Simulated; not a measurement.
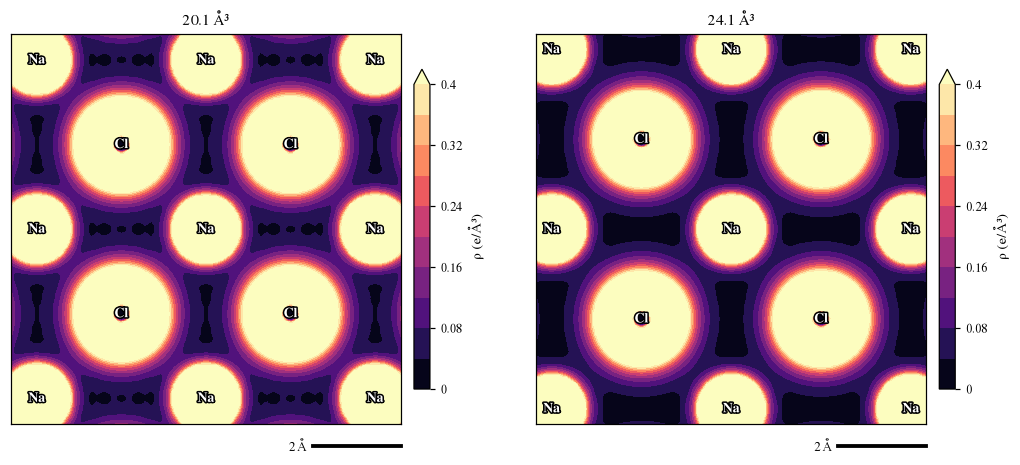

NaCl. The valence electron density of cells scaled evenly to different volumes (given per atom above each panel), on the (011) plane of each (indices in the axes of the cell below), at one length scale and on one colour scale.

Started from the rocksalt prototype, which need not be the ambient phase.

Theory: DFT, HSE06, plane waves, PAW.

In a PAW calculation such maps are meaningful between the atoms, not at the nuclei.

The largest cell:

```yaml
crystal:
  lattice:
    - [0.00000, 2.88678, 2.88678]
    - [2.88678, 0.00000, 2.88678]
    - [2.88678, 2.88678, 0.00000]
  atoms:
    - { symbol: Na, position: [0.00000, 0.00000, 0.00000] }
    - { symbol: Cl, position: [0.50000, 0.50000, 0.50000] }
```

| volume (Å³/atom) | Na–Cl contact in the plane (Å) | ρ at its midpoint (e/Å³) | pressure (GPa) | gap on the mesh (eV) | 
| --- | --- | --- | --- | --- |
| 20.09 | 2.719 | 0.164 | 3.8 | 6.97 | 
| 21.36 | 2.775 | ? | ? | ? | 
| 24.06 | 2.887 | 0.120 | −1.4 | 6.20 | 

Estimate the missing row, and compare with the calculation.

Answer. Over the known rows ln ρ falls by 1.86 per Å of Na–Cl distance (the line through the two), which gives 0.148 e/Å³ at 2.775 Å; the calculation gives 0.147 e/Å³. For the pressure, a straight line in volume between the neighbouring rows gives 2.1 GPa; the calculation gives 1.6, lower because pressure rises ever faster on compression. For the gap on the mesh, a straight line in volume between the neighbouring rows gives 6.72 eV; the calculation gives 6.69.

Cost: 3 timed runs behind this (HSE06 single point; inputs of 2 atoms) took 14 to 23 s of wall time each, on one NVIDIA H100 GPU, with 2 threads of AMD EPYC 7R13 (Zen 3). The hosts were shared, and the program was a development build.
